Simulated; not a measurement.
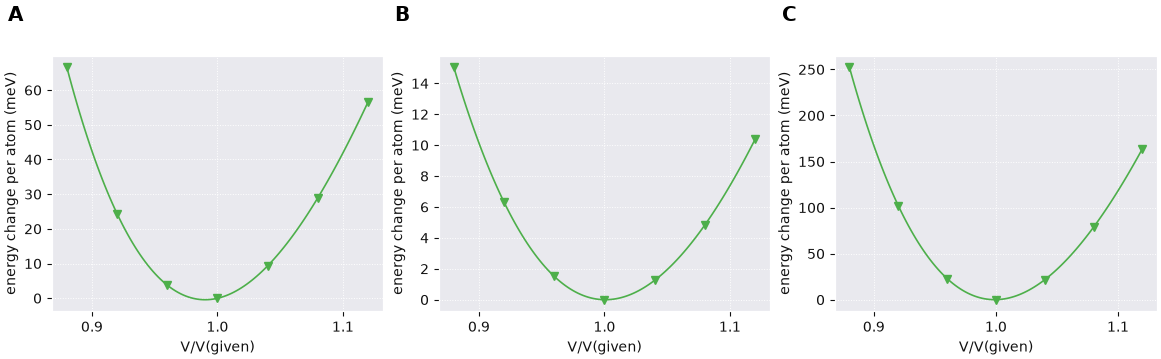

Each panel shows the energy change per atom against V/V(given) for one of these solids: Ge, Im-3m (No. 229), 18.3 Å³/atom; Li, Fm-3m (No. 225), 20.1 Å³/atom; Ru, P6/mmm (No. 191), 13.7 Å³/atom.

How it was computed, with an electronic-structure code: plane-wave DFT, scalar-relativistic PAW made under PBE with cores redone for the functional, no dispersion; the given relaxed cell is scaled uniformly, energy at zero smearing counts from the unscaled cell, pressure at the given Fermi-Dirac smearing is positive in compression. Level: PBEsol, no spin polarisation.

Which panel belongs to which solid?

A is Ge (energy change per atom from 0.00 meV to 66.58 meV, V0 18.14 Å³/atom, B0 75.2 GPa); B is Li (energy change per atom from 0.00 meV to 15.04 meV, V0 20.16 Å³/atom, B0 13.7 GPa); C is Ru (energy change per atom from 0 meV to 252 meV, V0 13.64 Å³/atom, B0 327 GPa).

Timing: 21 timed runs behind this (PBEsol equation of state) took 0.33 to 4.9 s of wall time each (median 1.3 s), on 2 threads of Arm Neoverse V1 (where recorded). Some hosts were shared with other jobs. The program was a development build.
